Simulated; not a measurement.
Fe3Co

Input

```
crystal:
  lattice:
    - [0.0, 2.8189058607, 2.8189058607]
    - [2.8189058607, 0.0, 2.8189058607]
    - [2.8189058607, 2.8189058607, 0.0]
  atoms:
    - { symbol: Fe, position: [0.5, 0.5, 0.5], spin: 2.63 }
    - { symbol: Fe, position: [0.25, 0.25, 0.25], spin: 2.91 }
    - { symbol: Fe, position: [0.75, 0.75, 0.75], spin: 2.91 }
    - { symbol: Co, position: [0.0, 0.0, 0.0], spin: 2.01 }
basis:
  ecutwfc: 420
kpoints:
  mp_grid: { grid: [14, 14, 14] }
hamiltonian:
  xc: pbe
scf:
  occupations: { method: gaussian, width: 0.1 }
output:
  forces: true
  stress: true
  eigenvalues: true
  populations: true
  write_density: true
  write_potential: true
  elf: true
  volumetric_format: npy
magnetization:
  spin_polarized: true
```

Launched as:

```sh
dft run input.yaml --threads 4 --pin off --max-ram 8192MiB --backend cpu --events-out ev --progress --plain --runs-dir out
```

Below, planes, directions and counts refer to the conventional cell (a = 5.64 Å, b = 5.64 Å, c = 5.64 Å, α = 90.00°, β = 90.00°, γ = 90.00°).

Space group Fm-3m; a structure generated by program, which may or may not match a known phase; changed on purpose from its base cell (volume × 0.97); computed pressure about 6 GPa in this cell; spin-polarised.

Computed with an electronic-structure code, DFT PBE, scalar-relativistic, plane waves, PAW.

In a PAW calculation such maps are meaningful between the atoms, not at the nuclei.

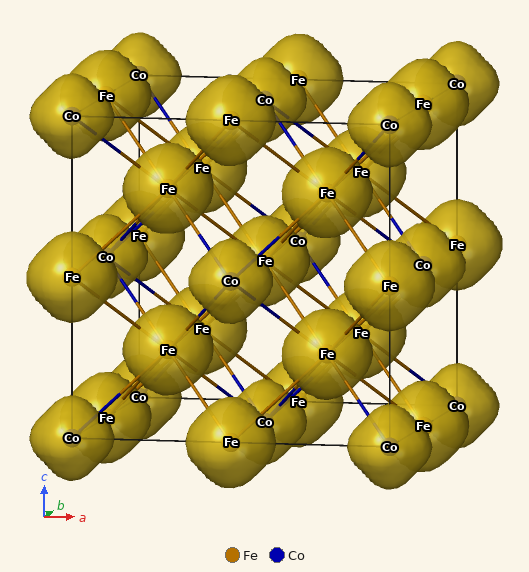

Figure 1. Isosurface of the spin density (up minus down) at +0.3 e/Å³ (yellow), seen slightly off an axis. Sticks mark near contacts.

Where is the spin, and how is it ordered?

The spin density sits on Fe: +2.6 μB (×8) and +2.3 μB (×4); Co: +1.8 μB (×4) in one cell of 16 atoms: parallel moments (a ferromagnetic arrangement) in this solution. The cell of the calculation (4 atoms) carries 9.1 μB of net spin moment.

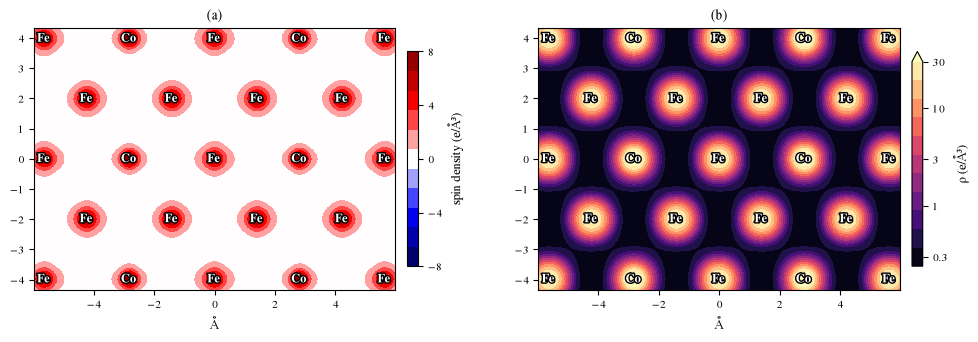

Figure 2. (a) spin density (up minus down); (b) valence electron density on the (101) plane of the conventional cell.

Describe what can be read from this map.

- The plane passes through Fe and Co nuclei.
- Fe–Fe (2.44 Å): ρ is about 0.36 e/Å³ halfway.
- Fe–Co (2.44 Å): ρ at the midpoint is about 0.36 e/Å³.
- Between the atoms the lowest density in this plane is 0.24 e/Å³.

Does the calculation make it a metal, or give it a gap?

It has no gap at the Fermi level in this calculation.

Cost: the PBE single point behind this (4 atoms in its input) took 23 s of wall time on 4 threads of AMD EPYC (Zen 3), with a peak memory of 0.73 GiB. The host was shared, and the program was a development build.
